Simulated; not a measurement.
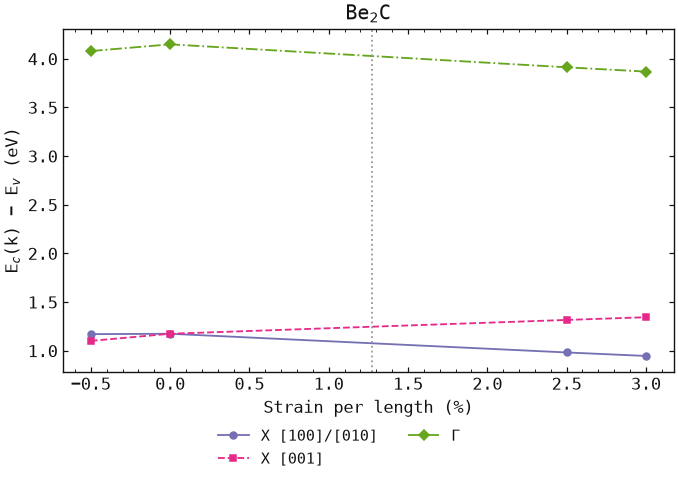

Lowest conduction level at each named k point, counted from the valence-band top at Γ. One run is left out (dotted line).

System: antifluorite-type Be₂C, space group Fm-3m (No. 225), 3 atoms in the primitive cell, relaxed with r2SCAN; unstrained, cubic a = 4.321 Å. The cell is strained along z with the other two lengths held; symmetry fixes the atoms. Points keep the names of the unstrained cell; those that the strain makes unlike carry their directions on the cubic axes x, y, z. Level of theory: PBE, built-in PAW set, no spin polarisation, no spin-orbit coupling, 10×10×10 k mesh, 420 eV cutoff.

```
strain  X [100]/[010] (eV)  X [001] (eV)  Γ (eV)
−0.5 %                1.17          1.10    4.08
   0 %                1.17          1.17    4.15
+2.5 %                0.98          1.32    3.91
  +3 %                0.95          1.34    3.87
```

> What does the missing run, at +1.27 %, give?

Fits through the other points give 1.10 eV at X [100]/[010], 1.27 eV at X [001] and 4.09 eV at Γ (parabolas). The run itself gives 1.07, 1.25 and 4.03 eV; the largest miss is 0.06 eV, at Γ.

> How does the strain split the X points of the conduction band?

Unstrained, the X points are equivalent. At +3 % the lowest conduction level is 0.95 eV at X [100]/[010] and 1.34 eV at X [001] above the valence top, a splitting of 0.40 eV, or 133 meV for each 1 % of strain on average.

The strain splits the threefold valence top at Γ, and levels count from its highest part. LDA, GGA and most meta-GGA functionals understate gaps. The cell was built by a generator and needn't be a form met in nature.

Time and hardware: 5 timed runs behind this (PBE single point; inputs of 3 atoms) needed 0.48 to 0.72 s of wall time each (median 0.61 s), on 4 threads of Arm Neoverse V1. Launch command of the longest: `dft run input.yaml --threads 4 --pin off --max-ram 4608MiB --backend cpu --events-out ev --progress --plain --runs-dir out`. The hosts were shared, so the times are rough. The program was a development build.
